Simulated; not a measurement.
System: InGaP2 (ordered alloy on zincblende lattice), space group P-4m2 (No. 115), 4 atoms in the cell, relaxed with r2SCAN; a = 4.004 Å, c = 5.713 Å (tetragonal axes). Starting point: HSE06, built-in PAW set, no spin polarisation, no spin-orbit coupling, 4×4×4 k mesh, 420 eV cutoff, fixed occupations. Many-body step: G0W0 with empty bands 502, screening cutoff 180 eV and frequency treatment contour deformation.

In HSE06 the smallest gap over these k points is 1.78 eV, with direct gaps of 1.78 eV at Γ, 2.76 eV at R and 4.81 eV at M.

**What does G0W0 give?**

Over the k points that were corrected, the smallest gap goes from 1.78 eV in HSE06 (direct at Γ) to 1.98 eV in G0W0 (direct at Γ), a change of +0.20 eV (+11 %). Counted from the valence top, the lowest empty level moves by +0.20 eV at Γ, +0.21 eV at R and +0.12 eV at M; over the 6 points that were corrected the shifts run from +0.12 to +0.21 eV: a spread of 0.09 eV on a mean of 0.18 eV, so one scissor shift describes this level only roughly. Only two empty levels a point were corrected, so a higher one could drop under them. Down to 2.7 eV under the top, the filled levels keep their depth under the top to within 0.04 eV.

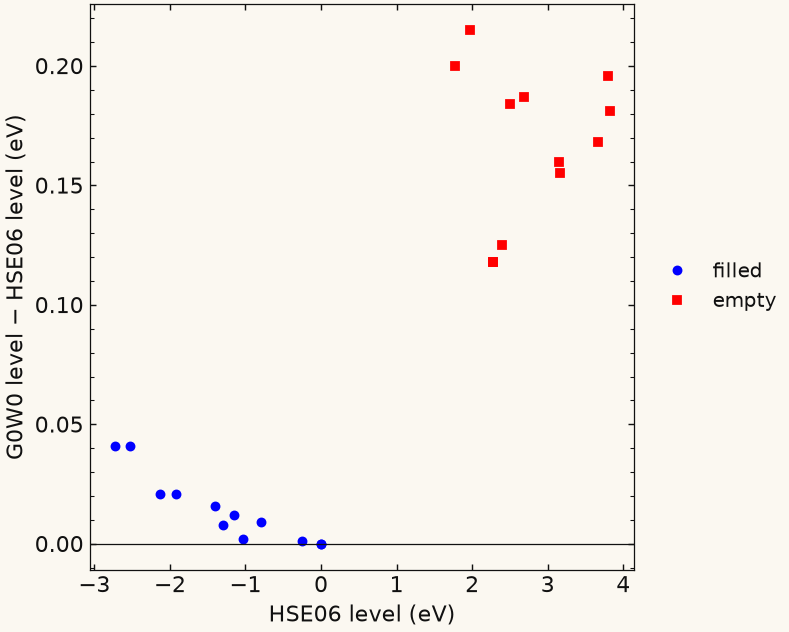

Change of each level from HSE06 to G0W0 against its HSE06 energy, both sets counted from their own valence top.

| k point | HSE06 direct gap (eV) | G0W0 direct gap (eV) |
| --- | --- | --- |
| Γ | 1.78 | 1.98 |
| R | 2.76 | 2.96 |
| M | 4.81 | 4.89 |

The filled d shell of Ga and In makes GW gaps converge slowly, so they lie under their value at the basis limit. Spin-orbit coupling is left out, which matters for In. The k mesh is thin for GW. The PAW data sets were made with another functional. The cell was built by a generator and needn't be a form met in nature. Bands, cutoffs and mesh are finite, so these values aren't at the basis limit.

The run behind this (4 atoms in its input) took 77 s of wall time on one NVIDIA H100 GPU, with 2 threads of AMD EPYC 7R13 (Zen 3). The host was shared, so the time is rough. The program was a development build.
